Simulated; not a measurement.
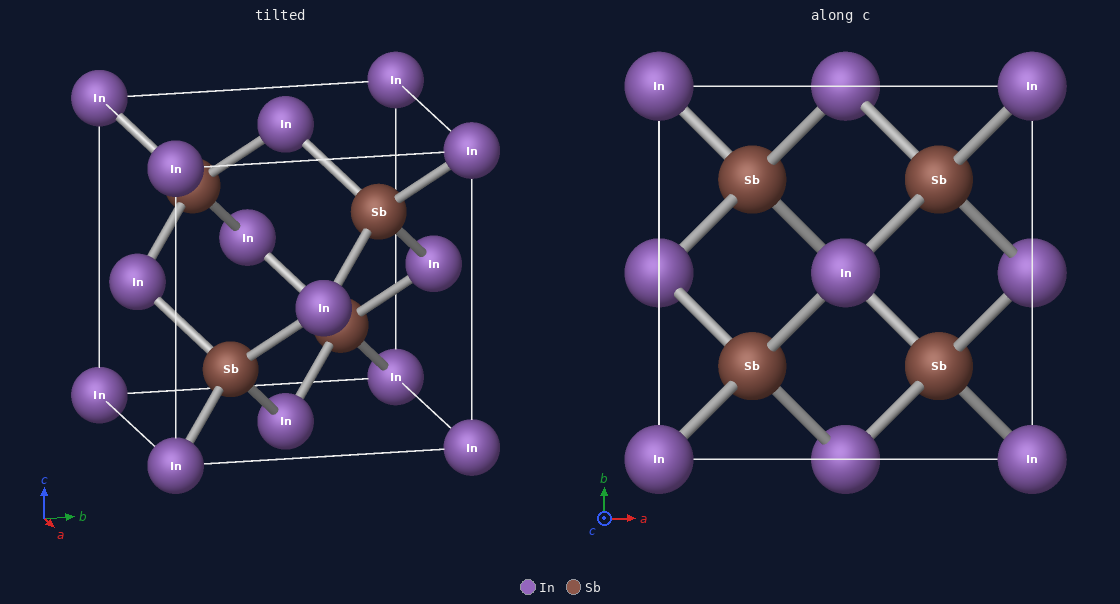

Crystal structure, ball-and-stick style, seen slightly off an axis and along the c axis. The edges of the conventional unit cell are marked.

InSb, zinc blende (sphalerite type), space group F-43m (No. 216), a = 6.362 Å, b = 6.362 Å, c = 6.362 Å, α = 90.00°, β = 90.00°, γ = 90.00°. The structure was taken from a structure type filled with these elements by a generator (whether the compound takes this form wasn't checked). The cell was then strained or its atoms displaced on purpose. It went into a calculation with the program.

This one geometry was computed with an electronic-structure code (DFT, plane waves, PAW) at four levels of theory: r2SCAN with spin-orbit coupling, HSE06, r2SCAN and PBE. It was relaxed with r2SCAN and then strained.

**How does the band gap change with the level of theory?**

PBE: a gap of 0.12 eV, direct; r2SCAN with spin-orbit coupling: a gap of 0.35 eV, direct; r2SCAN: a gap of 0.58 eV, direct; HSE06: a gap of 0.90 eV, direct.

**Collect the results in a table.**

| level | cutoff (eV) | k-mesh of the run's cell | gap (eV) | pressure (GPa) |
| --- | --- | --- | --- | --- |
| r2SCAN with spin-orbit coupling | 500 | 6×6×6 | 0.35 | 4.8 |
| HSE06 | 420 | 4×4×4 | 0.90 | 4.9 |
| r2SCAN | 500 | 6×6×6 | 0.58 | 4.9 |
| PBE | 420 | 6×6×6 | 0.12 | 6.3 |

Gaps are taken on the k-mesh, the band path or extra points of each run.

Cost: 4 timed runs behind this (inputs of 2 atoms) took 0.97 to 17 s of wall time each, on 2 threads of AMD EPYC 7R13 (Zen 3), plus one NVIDIA H100 GPU for 2 of the runs. Of these: PBE single point, 0.97 s on 2 threads; HSE06 single point, 17 s on one NVIDIA H100 GPU, with 2 threads. The times give a sense of scale, and aren't a controlled comparison. The hosts were shared, so the times are rough. The program was a development build.
